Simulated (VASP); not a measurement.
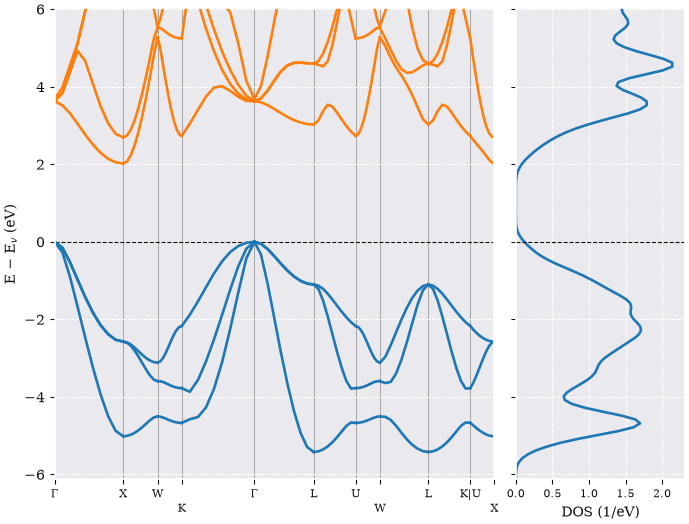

Band structure and density of states of zincblende BeTe, space group F-43m, 2 atoms in the primitive cell (cubic a = 5.668 Å). Computed with VASP: PBE, VASP PAW PBE potentials, release 64 (Be, Te), no spin polarisation, no spin-orbit coupling, 10×10×10 k mesh, 700 eV cutoff, Gaussian smearing of 0.02 eV. Energies are counted from the top of the valence band. The DOS curve is built from the levels of the k mesh with Gaussians 0.55 eV wide, which also blur the band edges; ripples of that width can come from the mesh.

The bands leave a gap. The gap along this path is 2.02 eV and indirect, from the valence-band top at Γ to the conduction-band bottom at X; the smallest direct gap is 3.62 eV, at Γ. Three bands meet at the valence-band top at Γ: it is triply degenerate (spin aside). The top valence band spans 3.1 eV and the lowest conduction band 3.3 eV. The direct gaps are 8.39 eV at W, 4.90 eV at U and 4.90 eV at K.

Spin-orbit coupling is left out, which matters for Te. LDA, GGA and most meta-GGA functionals understate gaps.

Run time: the PBE band structure behind this (2 atoms in its input) took 88 s on one MPI rank of Intel Xeon Platinum 8375C (Ice Lake). The command was `mpirun -np 1 vasp_std > vasp.out`. The host was shared with other jobs.
